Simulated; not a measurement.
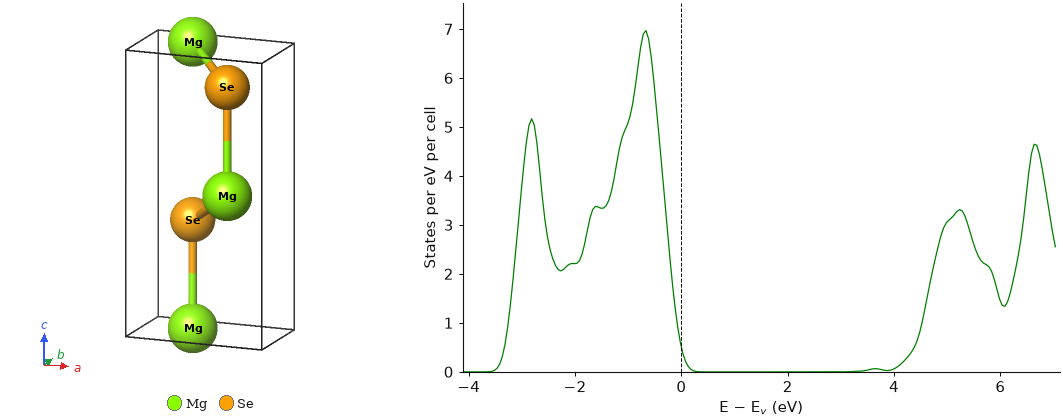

What does this figure show?

Density of states of MgSe, space group P6_3mc, 4 atoms in the cell, wurtzite type, beside the structure. DFT, r2SCAN+rVV10, plane waves, PAW, no spin polarisation, 12×12×4 k mesh, Fermi-Dirac smearing of 0.03 eV. Energies are counted from the top of the valence band. The curve is built from the levels of the k mesh with Gaussians 0.3 eV wide, which also blur the band edges.

There is a gap; over the k points computed it is 3.32 eV (direct among those points). The upper group of valence states starts about 3.3 eV under the valence-band top, with a gap beneath it; it holds about 12 electrons a cell. Within the window shown, the tallest peak of the filled states lies 0.7 eV under the valence-band top, at about 7 states per eV and cell.

Time and hardware: the r2SCAN+rVV10 single point behind this (4 atoms in its input) took 27 s of wall time on 2 threads of Arm Neoverse V1. The host was shared with other jobs. The program was a development build.
